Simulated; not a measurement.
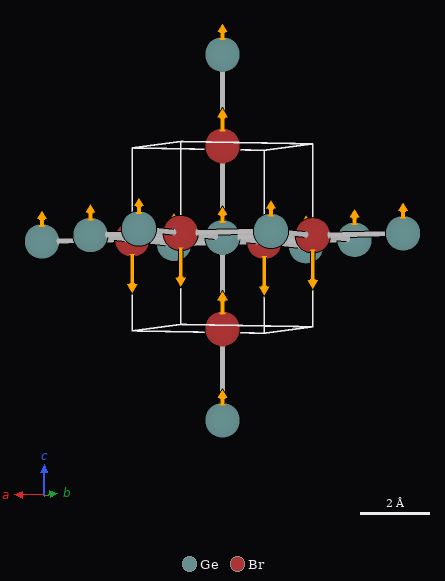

One vibrational mode of crystalline GeBr2 (a generated structure) at the zone centre. Displacements are drawn as orange arrows; their common scale and sign are arbitrary. A ball-and-stick model of the cell of the calculation, seen from a free direction.

Theory: DFT PBE, scalar-relativistic, plane waves, PAW.

Input
```yaml
crystal:
  lattice:
    - [4.1192519891, 0.0, 0.0]
    - [0.0, 4.1192519891, 0.0]
    - [0.0, 0.0, 5.3629470883]
  atoms:
    - { symbol: Ge, position: [0.5, 0.5, 0.5] }
    - { symbol: Br, position: [0.0, 0.0, 0.5] }
    - { symbol: Br, position: [0.5, 0.5, 0.0] }
basis:
  ecutwfc: 420
kpoints:
  mp_grid: { grid: [10, 10, 8] }
hamiltonian:
  xc: pbe
scf:
  occupations: { method: gaussian, width: 0.01 }
output:
  eigenvalues: true
phonons:
  method: dfpt
  eigenvectors: true
  qmesh: [2, 2, 1]
  temperatures: { t_max: 1000, t_step: 100 }
  qpath:
    path:
      - [[0.0, 0.0, 0.0], [0.0, 0.5, 0.0], [0.5, 0.5, 0.0], [0.0, 0.0, 0.0], [0.0, 0.0, 0.5], [0.0, 0.5, 0.5], [0.5, 0.5, 0.5], [0.0, 0.0, 0.5]]
      - [[0.0, 0.5, 0.0], [0.0, 0.5, 0.5]]
      - [[0.5, 0.5, 0.0], [0.5, 0.5, 0.5]]
    npoints: 8
```

Launched with:
```bash
dft run input.yaml --threads 1 --pin off --max-ram 2560MiB --backend cpu --events-out ev --progress --plain --runs-dir out
```

Frequencies are those without the non-analytic (LO–TO) term.

Give the symmetry, activity and frequency of this mode.

This is the A₂u mode at 64 cm⁻¹, the highest optical level (2 lower levels are imaginary, so the structure is unstable), infrared-active by symmetry. The Br (1b) sublattice moves against the Br (1c) and Ge sublattices, along c; it mainly bends the Br–Ge bonds; the kinetic energy is shared as Br 89 %, Ge 11 %.

Run time: the PBE phonon run behind this needed 8.3 min (wall time) on one thread of Intel Xeon at 2.7 GHz, with a peak memory of 0.99 GiB. The host was shared with other jobs. The program was a development build.
